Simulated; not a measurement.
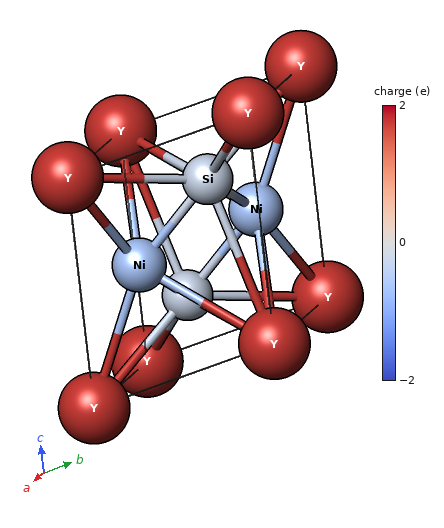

The figure gives a ball-and-stick picture of the atoms, viewed slightly off an axis. The edges of the simulation cell are marked. The atoms of this YSi2Ni2 cell are coloured by their Bader charge.

The numbers come from DFT, PAW plane waves, r2SCAN, using E_cut = 500 eV, k-points on a 9×9×9 grid, Fermi-Dirac smearing of 0.051 eV, no spin polarisation (a spin-restricted run, not always the ground state).

### Describe the charge distribution among the elements.

Most positive: Y; most negative: Ni. Charges: about Y +1.7 e; Si -0.2 e; Ni -0.6 e.

The structure is a generated cell, made by putting these elements into a known structure type (the compound may or may not exist in this form); no relaxation was done. The program was used for an electronic-structure calculation on it.

Timing: the run behind this (5 atoms in its input) needed 97 s on one thread (processor not recorded). The program was a development build.
